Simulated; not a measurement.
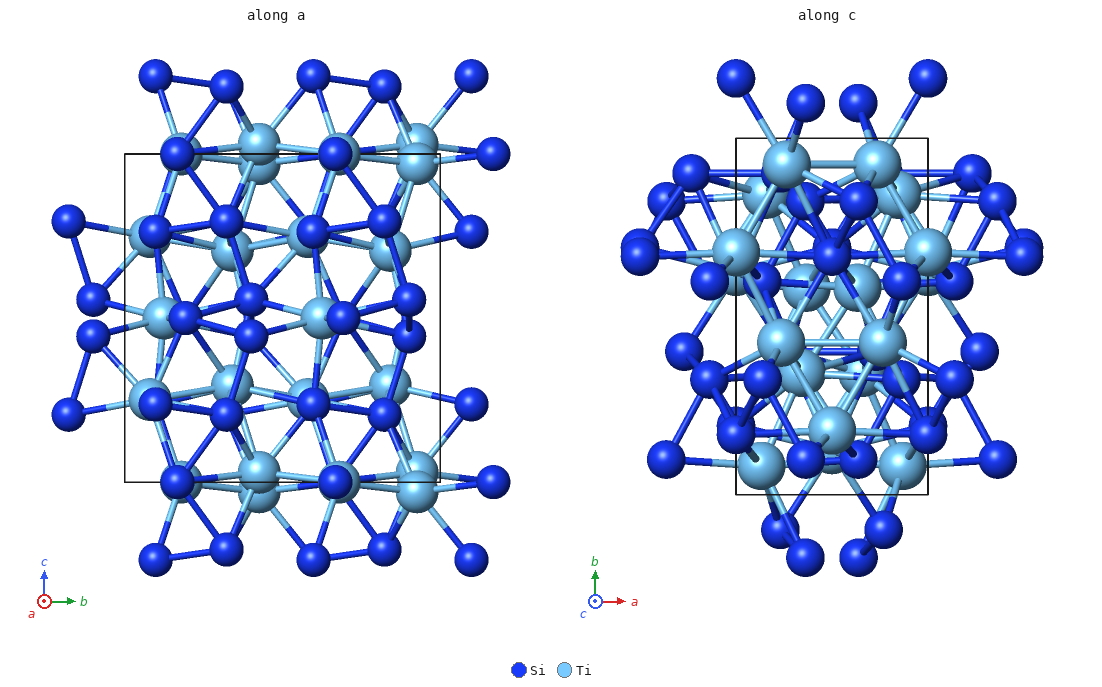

An orthographic ball-and-stick view of the structure, along the a axis and along the c axis. The conventional unit cell is drawn as a box. Some neighbours outside the box are added.

TiSi, space group C2 (No. 5), a = 5.14 Å, b = 9.39 Å, c = 9.92 Å, α = 90.00°, β = 100.29°, γ = 90.00°.

The calculation used DFT PBEsol, scalar-relativistic, plane waves, PAW, with plane-wave cutoff 420 eV, k-points about 0.19 Å⁻¹ apart, Gaussian smearing of 0.1 eV, no spin polarisation.

What does the calculation say: metal or gapped?

Answer. No gap: in this calculation bands cross the Fermi level.

How far is the cell from zero pressure?

Answer. The computed pressure is 0.0 GPa, close to zero.

Starting structure: a structure type filled with these elements by a generator (whether the compound takes this form wasn't checked). Earlier steps of the study, as a rule a relaxation of our own, may have changed the cell and positions, so they can lie some per cent off the listed ones. It was run through an electronic-structure code as a DFT input.

Timing: the PBEsol single point behind this (16 atoms in its input) needed 82 s of wall time on 4 threads of Arm Neoverse V2, with a peak memory of 1.6 GiB. Command: `dft run input.yaml --threads 4 --pin off --max-ram 9216MiB --backend cpu --events-out ev --progress --plain --runs-dir out`. The host was shared, and the program was a development build.
